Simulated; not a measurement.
# LuN (rocksalt type): the dielectric function from several functionals

How does LuN (rocksalt type) absorb light if electrons and holes don't interact? The runs, in order: optics with PBE on 8×8×8; optics with r2SCAN on 8×8×8; optics with LDA on 8×8×8.

Program: an electronic-structure code. Level of theory: plane waves, PAW; no local fields, no excitons. These are calculated values, not measurements.

3 further runs of the same task are left out: 3 that didn't finish.

**1. The starting structure**

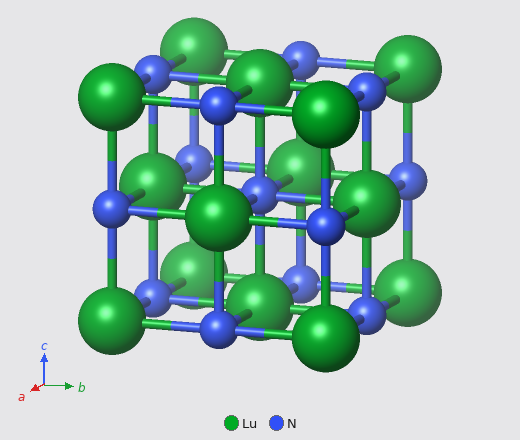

Start, viewed slightly off an axis; lutetium green, nitrogen blue. Atoms on the faces are drawn again on the opposite ones. The cell drawn here is the conventional one.

Coordinates:

```cif
data_structure
_symmetry_space_group_name_H-M 'P 1'
_symmetry_Int_Tables_number 1
_cell_length_a 3.3501
_cell_length_b 3.3501
_cell_length_c 3.3501
_cell_angle_alpha 60.000
_cell_angle_beta 60.000
_cell_angle_gamma 60.000
_cell_volume 26.59
loop_
_atom_site_label
_atom_site_type_symbol
_atom_site_fract_x
_atom_site_fract_y
_atom_site_fract_z
_atom_site_occupancy
Lu1 Lu 0.00000 0.00000 0.00000 1
N1 N 0.50000 0.50000 0.50000 1
```

The cell was relaxed beforehand with r2SCAN; those runs aren't shown. No run includes spin-orbit coupling, which matters for Lu.

**2. Optics, PBE**

The input, input.yaml:

```yaml
crystal:
  lattice:
    - [0.0, 2.3689063958, 2.3689063958]
    - [2.3689063958, 0.0, 2.3689063958]
    - [2.3689063958, 2.3689063958, 0.0]
  atoms:
    - { symbol: Lu, position: [0.0, 0.0, 0.0] }
    - { symbol: "N", position: [0.5, 0.5, 0.5] }
kpoints:
  mp_grid: { grid: [8, 8, 8] }
hamiltonian:
  xc: pbe
scf:
  occupations: { method: fermi_dirac, width: 0.02 }
output:
  optics: { e_range: [0, 12], de: 0.05, sigma: 0.1, bands: auto }
  write_density: true
  write_potential: true
  elf: true
  volumetric_format: npy
```

Launch:

```bash
$ dft run input.yaml --threads 4 --pin off --max-ram 3686MiB --backend cpu --events-out ev --progress --plain --runs-dir out
```

Standard output:

```text
Warning: RAYON_NUM_THREADS=4 ignored (pool sized by the plan → 4); use --threads N
Engine: dft, aarch64-unknown-linux-gnu
Pseudopotentials: kind: paw
Pseudopotential: Lu, paw, valence charge 25, recommended cutoff 420 eV (normal), Lu.paw
Pseudopotential: N, paw, valence charge 5, recommended cutoff 420 eV (normal), N.paw
Functional definition: PBE
  parameter kappa = 0.804
  parameter beta = 0.06672455060314922
  exchange = pbe_x(kappa = kappa, mu = beta*pi^2/3)
  correlation = pbe_c(beta = beta)
Crystal: 2 atoms, lattice volume = 26.587 Å³
Basis set: ecut = 420 eV, 531 PW (Γ)
Bands: 19, of which v1, the nominal top of the filled ones, is band 15 counted from 1 (14 counted from 0)
Symmetry: 48 space group operations
Space group: Fm-3m (ITA 225), of the structure as read, at distance tolerance 3.0e-5 Å
k-points: 29 of 512
Non-local potential: Lu, projectors of the file, l = 0: 3, l = 1: 2, l = 2: 2, l = 3: 3
Non-local potential: N, projectors of the file, l = 0: 2, l = 1: 2, l = 2: 1
PAW form: soft (Blöchl's): semilocal exchange-correlation on the pseudo side does not see the compensation charge
PAW one-centre angular grid: Lu, 590 points (default); XC on 64 Gauss nodes
PAW one-centre angular grid: N, 110 points (default); XC on 64 Gauss nodes
Initial density: superposition of atomic densities (neutral atoms: chi_scale 0, normalization atom), corrected by the library's trained network
Initial wavefunctions: pseudopotential atomic-orbital guess
Functional: x = pbe(κ = 0.804, μ = 0.2195149727645171), c = pbe(β = 0.06672455060314922)
SCF iter   1: F=—  HF=-15119.947361 eV  |F-HF|=—  |Δ(HF+E_count)|=         —  Δρ=6.71e-4  dr2=5.32e-5  ethr=1.77e-3  ⟨swp⟩=5.3  Hψ=3141  notcnv=0
preconditioner: auto → none  [insulator: Δε(μ)=0.149 eV  Ē_g=14.447 eV  σ=0.020 eV  W_gap=0.95  n_scr=14 (ndim 8)  ℏωp=38.1 eV  f_vac=0.000  D(μ)=0.03/eV (n_scr^D=0)  ε∞_Penn≈8.0]
SCF iter   2: F=—  HF=-15119.945231 eV  |F-HF|=—  |Δ(HF+E_count)|=   2.13e-3  Δρ=2.70e-4  dr2=8.45e-6  ethr=1.77e-7  ⟨swp⟩=4.6  Hψ=2189  notcnv=0
SCF iter   3: F=—  HF=-15119.945195 eV  |F-HF|=—  |Δ(HF+E_count)|=   3.58e-5  Δρ=2.30e-4  dr2=4.09e-6  ethr=2.82e-8  ⟨swp⟩=3.2  Hψ=1317  notcnv=0
SCF iter   4: F=—  HF=-15119.945196 eV  |F-HF|=—  |Δ(HF+E_count)|=   1.22e-6  Δρ=1.23e-4  dr2=9.67e-7  ethr=1.36e-8  ⟨swp⟩=3.1  Hψ=1225  notcnv=0
SCF iter   5: F=—  HF=-15119.945200 eV  |F-HF|=—  |Δ(HF+E_count)|=   4.06e-6  Δρ=3.71e-5  dr2=1.25e-7  ethr=3.22e-9  ⟨swp⟩=2.4  Hψ=1039  notcnv=0  recentre
SCF iter   6: F=—  HF=-15119.945199 eV  |F-HF|=—  |Δ(HF+E_count)|=   5.99e-7  Δρ=6.63e-6  dr2=2.97e-9  ethr=4.18e-10  ⟨swp⟩=3.1  Hψ=1334  notcnv=0
SCF iter   7: F=—  HF=-15119.945199 eV  |F-HF|=—  |Δ(HF+E_count)|=   3.35e-9  Δρ=8.84e-7  dr2=3.74e-11  ethr=9.91e-12  ⟨swp⟩=3.1  Hψ=1385  notcnv=0
SCF iter   8: F=—  HF=-15119.945199 eV  |F-HF|=—  |Δ(HF+E_count)|=  2.13e-10  Δρ=4.08e-7  dr2=1.44e-11  ethr=1.00e-12  ⟨swp⟩=5.9  Hψ=2411  notcnv=0
SCF iter   9: F=-15119.945199 eV  HF=-15119.945199 eV  |F-HF|=3.64e-12  |Δ(HF+E_count)|=  7.09e-11  Δρ=2.14e-8  dr2=3.98e-14  ethr=1.00e-12  ⟨swp⟩=4.3  Hψ=1954  notcnv=0
SCF 1 converged in 9 iterations: F = -15119.945199 eV  dr2 = 3.98e-14
NSCF: frozen V_eff on 29 k-points
Optics k sum: 0 of 29 k-points
[...]
output.optics: what the bands over the 65 summed would add to eps1, eps2 and the energy-loss function is held between a lower and an upper bound (4 Lanczos steps). eps1, eps2 and their loss function (loss_summed_bands) are given on every row as the summed bands alone make them. Along an axis, on a row where the two bounds hold the loss function to about 1 % of the greater of itself and 0.5 % of |1/eps|, its cell (loss_completed) is given, with the completed eps1 and eps2 that it is formed of (a cell that is left empty reads nan in the table and null in the record). The two bounds hold it so along every axis on all 240 rows up to 12.000 eV. The run works to bound the rows up to 51.277 eV and no higher ones: a peak of the loss function over that energy may be left empty with no warning. To have the run work for it, set output.optics.bands.spectra_wanted_up_to to a higher energy. perfect_screening_sum, loss_f_sum_n_eff and, beside carriers, perfect_screening_limit are those of loss_summed_bands: over the bounded function the two sums would run over rows that are not all bounded, and lack what the bands left out lay past the top of the energy grid. Bounded is said of the bands left out alone, which are those that the basis at basis.ecutwfc holds: it says nothing of that cutoff, of the k-point mesh, of what the sum inside its cells errs by (eps2_relative_error), of the factors of all_electron_strengths, nor of how far the SCF is converged. The bands left out are taken at the k-points, and what their mean over the points' cells stands off that by is in neither bound: the run's estimate of it, which the test of a row counts in, is 0.00 % of |eps| at the most among the values given; where the mean stood off by over 0.5 % the points' spread read 0.1 to 3 times that
SCF converged after 9 iterations
Free energy (F): -15119.945199 eV
Harris-Foulkes:  -15119.945199 eV  (|F-HF|=3.64e-12)
Internal energy: -15119.945150 eV  (E = F + TS)
E sigma→0 (E₀):  -15119.945175 eV
Entropy (-TS):   -0.000050 eV (-0.025 meV/atom)
Fermi energy:    16.956631 eV
--- Per-component energies (eV) ---
  E_band       = 162.463169
  E_kinetic    = 553.755566
  E_local      = -6130.735024  (includes V_loc(G=0)·N_el)
  E_nonlocal   = 619.503269
  E_hartree    = 2562.287572
  E_xc         = -281.334531
  E_vxc        = -338.773719  (∫ρ·V_xc dr)
  E_paw        = -7500.614495  (= ΣΔE_a)
  E_vpaw       = 334.137816  (= ΣTr[D̂ρ^β])
  E_aug_tail   = 0.000108  (compensation charges beyond the density's cutoff)
  E_ewald      = -4942.807614
  E_smearing   = -0.000050  (= −TS)
  E_closure    = 0.000000  (closes the sum)
  Σ components = -15119.945199   (vs F -15119.945199, Δ=0.00e0)
--- Band table (eV; the first three rows and the last of 29) ---
  k-point 0: bands = ["-37.5395", "-7.9947", "-7.9947", "-7.9947", "2.9127", "13.4144", "13.4144", "13.4144", "13.6142", "13.7980", "13.7980", "13.7980", "17.0325", "17.0325", "17.0325", "20.2114", "20.2114", "20.2114", "20.4920"]
  k-point 1: bands = ["-37.5322", "-8.1374", "-8.0058", "-8.0058", "3.2025", "13.3400", "13.4309", "13.4309", "13.6241", "13.7794", "13.7794", "13.7986", "15.9669", "16.4521", "16.4521", "20.3134", "20.6556", "20.6556", "21.5591"]
  k-point 2: bands = ["-37.5145", "-8.4617", "-8.0327", "-8.0327", "3.9167", "12.9891", "13.4892", "13.4892", "13.6498", "13.7400", "13.7400", "13.8001", "14.4947", "15.4283", "15.4283", "20.7540", "21.7765", "21.7765", "23.3145"]
  k-point 28: bands = ["-37.4729", "-8.4922", "-8.4922", "-8.3136", "4.2794", "13.2902", "13.6332", "13.6332", "13.7315", "13.7315", "13.7519", "13.7891", "14.5626", "14.7388", "14.7388", "21.2338", "21.2338", "25.2436", "25.8803"]
```

Wall time 79 s (4 threads of Arm Neoverse N1, shared host); peak memory 0.79 GiB.

optics.tsv begins:

```
# eps2_relative_error = 0.0007
# drude_weight_relative_error = 0.0962
# drude_damping_ev = 0e0
# drude_plasma_energy_squared_ev2(xx yy zz xy xz yz) = 0.627596 0.627596 0.627596 -0.000000 0.000000 0.000000
# drude_plasma_energy_ev(xx yy zz) = 0.792210 0.792210 0.792210
# f_sum_n_eff(xx yy zz) = 18.683108 18.683108 18.683108 of n_electrons = 30.000000
# n_bands = 65
# n_bands_set_by = photon_energy
# valid_up_to_ev = 65.544353
```

The dielectric function from optics.tsv (isotropic), one row in 8 (narrow peaks fall between the rows):

```
E (eV)  ε₂ xx    ε₁ xx
  0.05   4.13  -232.09
  0.45   0.08    13.05
  0.85   8.91    14.38
  1.25   8.10    10.08
  1.65   7.19     8.43
  2.05   6.56     7.53
  2.45   6.16     6.98
  2.85   6.00     6.66
  3.25   6.33     6.06
  3.65   5.96     5.36
  4.05   5.63     4.90
  4.45   5.30     4.67
  4.85   5.05     4.57
  5.25   4.87     4.62
  5.65   5.19     4.95
  6.05   5.53     4.58
  6.45   5.73     4.28
  6.85   5.89     4.00
  7.25   6.07     3.72
  7.65   6.26     3.49
  8.05   7.24     3.08
  8.45   6.71     1.27
  8.85   5.60     1.59
  9.25   6.42     1.83
  9.65   6.90     0.38
 10.05   6.12    -0.27
 10.45   5.84    -0.61
 10.85   5.54    -1.22
 11.25   5.41    -1.89
 11.65   3.94    -2.23
```

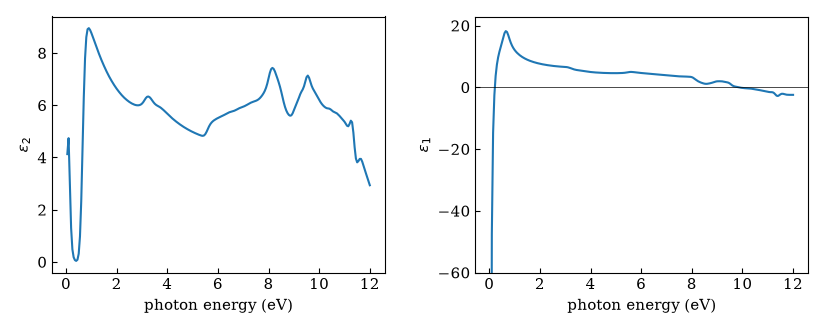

ε₂ and ε₁ against photon energy, from the bands summed. The free carriers drive ε₁ far below the frame at low energy.

Tallest peaks of ε₂: 9.0 at 0.90 eV, 7.4 at 8.15 eV, 7.1 at 9.55 eV. The bands are partly filled, so the low end hangs on the mesh and the damping.

**3. Optics, r2SCAN**

Changes to input.yaml since step 2:

```diff
@@ -11,3 +11,3 @@
 hamiltonian:
-  xc: pbe
+  xc: r2scan
 scf:
```

Launch:

```bash
$ dft run input.yaml --threads 4 --pin off --max-ram 3686MiB --backend cpu --events-out ev --progress --plain --runs-dir out
```

Standard output:

```text
Warning: RAYON_NUM_THREADS=4 ignored (pool sized by the plan → 4); use --threads N
[... 2 set-up lines as earlier in the session ...]
Pseudopotential: Lu, paw, valence charge 25, recommended cutoff 500 eV (meta_gga), Lu.paw
Pseudopotential: N, paw, valence charge 5, recommended cutoff 500 eV (meta_gga), N.paw
Functional definition: r2SCAN
  parameter k0 = 0.174
  parameter k1 = 0.065
  parameter a1 = 4.9479
  exchange = r2scan_x(k0 = k0, k1 = k1, a1 = a1)
  correlation = r2scan_c
Crystal: 2 atoms, lattice volume = 26.587 Å³
Basis set: ecut = 500 eV, 645 PW (Γ), exchange–correlation on 100×100×100 points (64 copies of the dense FFT grid, shifted against one another)
Bands: 19, of which v1, the nominal top of the filled ones, is band 15 counted from 1 (14 counted from 0)
[... 2 set-up lines as earlier in the session ...]
k-points: 29 of 512
[... 3 set-up lines as earlier in the session ...]
PAW frozen core: Lu, regenerated for the run's functional (the file was generated under x = pbe(κ = 0.804, μ = 0.2195149727645171), c = pbe(β = 0.06672455060314922))
PAW frozen core: N, regenerated for the run's functional (the file was generated under x = pbe(κ = 0.804, μ = 0.2195149727645171), c = pbe(β = 0.06672455060314922))
PAW one-centre angular grid: Lu, 974 points (default); XC on 160 Gauss nodes
PAW one-centre angular grid: N, 302 points (default); XC on 160 Gauss nodes
[... 2 set-up lines as earlier in the session ...]
Functional: x = r2scan, c = r2scan; τ floored in thin density (d = 2e-4 eV/Å³)
SCF iter   1: F=—  HF=-15132.637779 eV  |F-HF|=—  |Δ(HF+E_count)|=         —  Δρ=1.30e-2  dr2=3.65e-2  dr2_τ=1.09e-1  ethr=1.77e-3  ⟨swp⟩=5.2  Hψ=3135  notcnv=0
preconditioner: auto → none  [insulator: Δε(μ)=0.304 eV  Ē_g=15.437 eV  σ=0.020 eV  W_gap=1.00  n_scr=14 (ndim 8)  ℏωp=38.1 eV  f_vac=0.000  D(μ)=0.00/eV (n_scr^D=0)  ε∞_Penn≈7.1]
SCF iter   2: F=—  HF=-15132.684646 eV  |F-HF|=—  |Δ(HF+E_count)|=   4.69e-2  Δρ=1.09e-2  dr2=1.66e-2  dr2_τ=3.88e-3  ethr=1.22e-4  ⟨swp⟩=3.7  Hψ=1880  notcnv=0
SCF iter   3: F=—  HF=-15132.668221 eV  |F-HF|=—  |Δ(HF+E_count)|=   1.64e-2  Δρ=4.41e-3  dr2=1.81e-3  dr2_τ=2.51e-4  ethr=5.55e-5  ⟨swp⟩=3.6  Hψ=1420  notcnv=0
SCF iter   4: F=—  HF=-15132.668282 eV  |F-HF|=—  |Δ(HF+E_count)|=   6.12e-5  Δρ=1.58e-3  dr2=4.51e-4  dr2_τ=8.63e-5  ethr=6.02e-6  ⟨swp⟩=2.9  Hψ=1229  notcnv=0
SCF iter   5: F=—  HF=-15132.668275 eV  |F-HF|=—  |Δ(HF+E_count)|=   7.13e-6  Δρ=3.63e-4  dr2=4.12e-5  dr2_τ=3.10e-6  ethr=1.50e-6  ⟨swp⟩=2.0  Hψ=834  notcnv=0
SCF iter   6: F=—  HF=-15132.668268 eV  |F-HF|=—  |Δ(HF+E_count)|=   7.33e-6  Δρ=1.72e-4  dr2=7.88e-6  dr2_τ=3.94e-7  ethr=1.37e-7  ⟨swp⟩=2.0  Hψ=629  notcnv=0
SCF iter   7: F=—  HF=-15132.668268 eV  |F-HF|=—  |Δ(HF+E_count)|=   5.49e-8  Δρ=3.58e-5  dr2=2.76e-7  dr2_τ=4.12e-8  ethr=2.63e-8  ⟨swp⟩=2.0  Hψ=908  notcnv=0
SCF iter   8: F=—  HF=-15132.668269 eV  |F-HF|=—  |Δ(HF+E_count)|=   9.94e-7  Δρ=9.42e-6  dr2=8.03e-9  dr2_τ=1.57e-9  ethr=9.19e-10  ⟨swp⟩=2.0  Hψ=899  notcnv=0
SCF iter   9: F=—  HF=-15132.668269 eV  |F-HF|=—  |Δ(HF+E_count)|=  9.46e-11  Δρ=1.54e-6  dr2=5.20e-10  dr2_τ=4.65e-11  ethr=2.68e-11  ⟨swp⟩=2.0  Hψ=987  notcnv=0
SCF iter  10: F=-15132.668269 eV  HF=-15132.668269 eV  |F-HF|=1.82e-12  |Δ(HF+E_count)|=  8.00e-11  Δρ=1.97e-7  dr2=4.44e-12  dr2_τ=5.76e-13  ethr=1.00e-12  ⟨swp⟩=3.5  Hψ=2170  notcnv=0
SCF 1 converged in 10 iterations: F = -15132.668269 eV  dr2 = 4.44e-12
NSCF: frozen V_eff on 29 k-points
Optics k sum: 0 of 29 k-points
[...]
output.optics: what the bands over the 65 summed would add to eps1, eps2 and the energy-loss function is held between a lower and an upper bound (5 Lanczos steps). eps1, eps2 and their loss function (loss_summed_bands) are given on every row as the summed bands alone make them. Along an axis, on a row where the two bounds hold the loss function to about 1 % of the greater of itself and 0.5 % of |1/eps|, its cell (loss_completed) is given, with the completed eps1 and eps2 that it is formed of (a cell that is left empty reads nan in the table and null in the record). The two bounds hold it so along every axis on all 241 rows up to 12.000 eV. The run works to bound the rows up to 51.277 eV and no higher ones: a peak of the loss function over that energy may be left empty with no warning. To have the run work for it, set output.optics.bands.spectra_wanted_up_to to a higher energy. perfect_screening_sum, loss_f_sum_n_eff and, beside carriers, perfect_screening_limit are those of loss_summed_bands: over the bounded function the two sums would run over rows that are not all bounded, and lack what the bands left out lay past the top of the energy grid. Bounded is said of the bands left out alone, which are those that the basis at basis.ecutwfc holds: it says nothing of that cutoff, of the k-point mesh, of what the sum inside its cells errs by (eps2_relative_error), of the factors of all_electron_strengths, nor of how far the SCF is converged. The bands left out are taken at the k-points, and what their mean over the points' cells stands off that by is in neither bound: the run's estimate of it, which the test of a row counts in, is 0.00 % of |eps| at the most among the values given; where the mean stood off by over 0.5 % the points' spread read 0.1 to 3 times that
SCF converged after 10 iterations
Free energy (F): -15132.668269 eV
Harris-Foulkes:  -15132.668269 eV  (|F-HF|=1.82e-12)
Internal energy: -15132.668249 eV  (E = F + TS)
E sigma→0 (E₀):  -15132.668259 eV
Entropy (-TS):   -0.000020 eV (-0.010 meV/atom)
Fermi energy:    16.972766 eV
--- Per-component energies (eV) ---
  E_band       = 147.261905
  E_kinetic    = 554.703520
  E_local      = -6134.582840  (includes V_loc(G=0)·N_el)
  E_nonlocal   = 613.321991
  E_hartree    = 2565.375504
  E_xc         = -277.342591
  E_vxc        = -380.871290  (∫ρ·V_xc dr)
  E_paw        = -7511.984215  (= ΣΔE_a)
  E_vpaw       = 343.151246  (= ΣTr[D̂ρ^β])
  E_aug_tail   = 0.000038  (compensation charges beyond the density's cutoff)
  E_vtau       = 20.788302  (kinetic-family band-sum trace: ∫τ·v_τ [+ j·A + Jᵃ·Aᵃ] dr)
  E_ewald      = -4942.807614
  E_core_change = 0.647958  (= ΣΔE_core)
  E_smearing   = -0.000020  (= −TS)
  E_closure    = 0.000000  (closes the sum)
  Σ components = -15132.668269   (vs F -15132.668269, Δ=0.00e0)
--- Band table (eV; the first three rows and the last of 29) ---
  k-point 0: bands = ["-39.2970", "-9.0998", "-9.0998", "-9.0998", "1.9517", "13.2512", "13.2512", "13.2512", "13.4933", "13.6709", "13.6709", "13.6709", "16.8739", "16.8739", "16.8739", "20.4234", "20.4234", "20.4234", "20.9829"]
  k-point 1: bands = ["-39.2895", "-9.2422", "-9.1102", "-9.1102", "2.2382", "13.1726", "13.2672", "13.2672", "13.5032", "13.6525", "13.6525", "13.6715", "15.8356", "16.2888", "16.2888", "20.5610", "20.8745", "20.8745", "22.0273"]
  k-point 2: bands = ["-39.2715", "-9.5662", "-9.1352", "-9.1352", "2.9424", "12.8014", "13.3249", "13.3249", "13.5285", "13.6133", "13.6133", "13.6731", "14.3669", "15.2436", "15.2436", "21.0328", "22.0175", "22.0175", "23.8421"]
  k-point 28: bands = ["-39.2293", "-9.5844", "-9.5844", "-9.4173", "3.2670", "13.1047", "13.4876", "13.4876", "13.6042", "13.6042", "13.6273", "13.6617", "14.3850", "14.5417", "14.5417", "21.4951", "21.4951", "25.5359", "26.1097"]
```

Run time: 17 s. Hardware: 4 threads of Arm Neoverse N1, shared host; peak memory 0.7 GiB.

optics.tsv begins:

```
# eps_inf(xx yy zz) = 10.922070 10.922070 10.922070
# eps_inf_bands = all
# eps_inf_summed_bands(xx yy zz) = 10.888495 10.888495 10.888495
# eps_inf_completed(xx yy zz) = 10.922070 10.922070 10.922070
# eps2_relative_error = 0.0017
# eps_inf_relative_error = 0.0037
# f_sum_n_eff(xx yy zz) = 19.561665 19.561665 19.561665 of n_electrons = 30.000000
# n_bands = 65
# n_bands_set_by = photon_energy
# valid_up_to_ev = 68.302335
# least_direct_gap_ev = 8.907055e-1 at k(fractional) = 0.000000 -0.500000 -0.500000, k_point = 20, channel = 0, bands = 14 15 (counted from 0)
```

The dielectric function from optics.tsv (isotropic), one row in 6 (narrow peaks fall between the rows):

```csv
E (eV),ε₂ xx,ε₁ xx
0.60,0.00,11.89
0.90,1.90,15.00
1.20,5.97,12.14
1.50,6.14,9.83
1.80,5.92,8.60
2.10,5.62,7.79
2.40,5.37,7.20
2.70,5.23,6.79
3.00,5.15,6.54
3.30,5.16,6.36
3.60,5.63,5.82
3.90,5.19,5.14
4.20,4.91,5.03
4.50,4.76,4.83
4.80,4.61,4.71
5.10,4.48,4.66
5.40,4.40,4.65
5.70,4.32,4.76
6.00,4.67,5.00
6.30,4.97,4.76
6.60,5.15,4.55
6.90,5.30,4.34
7.20,5.44,4.15
7.50,5.57,3.94
7.80,5.71,3.78
8.10,5.89,3.63
8.40,6.31,3.54
8.70,7.19,2.38
9.00,6.40,1.47
9.30,5.54,1.52
9.60,5.98,2.02
9.90,6.57,1.46
10.20,6.37,0.39
10.50,5.99,0.03
10.80,5.71,-0.25
11.10,5.57,-0.61
11.40,5.52,-1.09
11.70,5.32,-1.72
12.00,3.75,-2.34
```

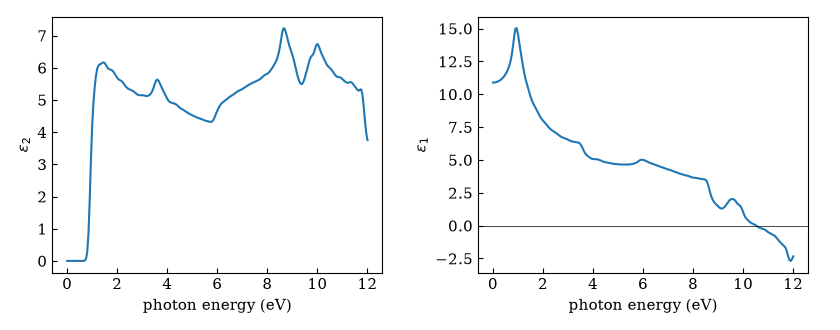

ε₂ and ε₁ against photon energy, from the bands summed.

Tallest peaks of ε₂: 6.2 at 1.45 eV, 7.2 at 8.65 eV, 6.7 at 10.00 eV.

(Part 1 of 2 ends here.)
